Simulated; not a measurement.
Convergence test: the k-point mesh is varied and all else is held.
System: SbRu (Fm-3m, 2 atoms in the cell).
Method: DFT, PBE, PAW with the program's default frozen-core files, scalar-relativistic; cutoff 420 eV, Fermi–Dirac smearing of 0.08 eV.
ΔE is the free energy less its value at the densest setting, 17×17×17.
Dashed lines or grey bands mark the tolerance: 0.1 GPa.
Values: 4×4×4, 6×6×6, 9×9×9 and 17×17×17.

**How do the results converge (to 1 meV/atom and 0.1 GPa)?**

The free energy at the last setting but one, 9×9×9, is still more than 1 meV/atom from the densest setting's value, so the scan doesn't show it converged. It is off by −9.8 meV/atom at 4×4×4, −12 meV/atom at 6×6×6 and +2.7 meV/atom at 9×9×9. The pressure is within 0.1 GPa of the densest setting's value from 9×9×9 on. It is −0.36 GPa at 4×4×4, −0.30 GPa at 6×6×6 and −0.00 GPa at 17×17×17. The energy doesn't approach its limit from one side: k-point sampling isn't variational.

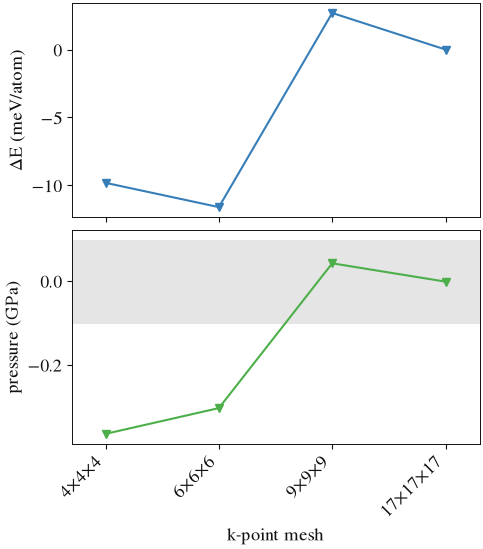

Timing: 4 timed runs behind this (inputs of 2 atoms) took 2.3 to 6.7 s of wall time each, on one thread of Arm Neoverse V2. Launch command: `dft run input.yaml --threads 1 --pin off --max-ram 2048MiB --backend cpu --events-out ev --progress --plain --runs-dir out`. The hosts were shared, so the times are rough. The program was a development build.
